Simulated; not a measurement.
Structure data:

```xyz
5
Lattice="3.9811 0.0000 0.0000 -1.9905 3.4477 0.0000 0.0000 0.0000 6.3625" Properties=species:S:1:pos:R:3 pbc="T T T"
Th    0.0000    2.2985    1.6161
Th    1.9905    1.1492    4.7464
N     0.0000    0.0000    0.0000
N     0.0000    2.2985    4.0745
N     1.9905    1.1492    2.2881
```

Before looking at a picture, describe the arrangement of atoms.

Answer. It has the composition Th2N3. The space group is P-3m1 (No. 164); the lattice is primitive hexagonal. In the cell are 2 Th, 3 N, which makes 1 formula unit. The Th atoms are each bonded to seven N at 2.39 to 2.81 Å. N takes two kinds of site: 1a with six Th in an octahedral arrangement at 2.81 Å; 2d with four Th in a tetrahedral arrangement at 2.39 to 2.46 Å. The bonds build a three-dimensional framework.

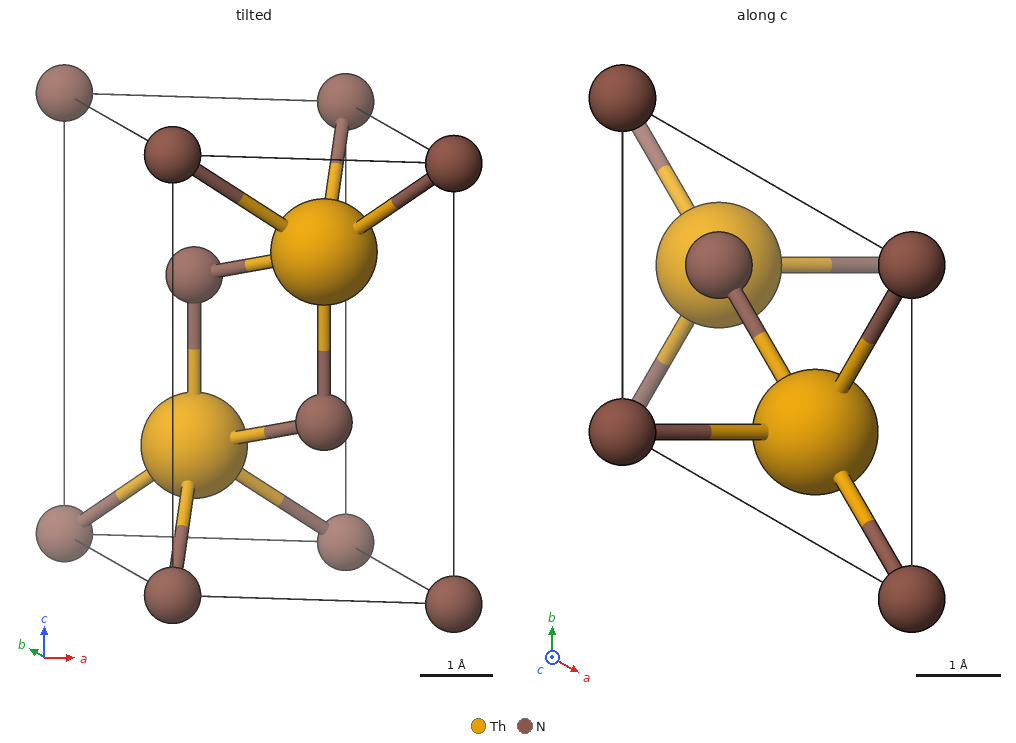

Ball-and-stick drawing of the structure, looking slightly off an axis and along the c axis. The wireframe shows the conventional unit cell.

The structure was taken from a structure type known for this compound. It was relaxed with DFT PBE, scalar-relativistic, plane waves, PAW under a constraint or pressure on the cell, so some stress remains.

At this level of theory the cell isn't at rest (stretched, at -8 GPa), so its distances can differ from those at equilibrium, the more so the softer the solid.

Timing: the PBE fixed-volume relaxation behind this (5 atoms in its input) took 7.4 s of wall time on 8 threads (processor not recorded). The program was a development build.
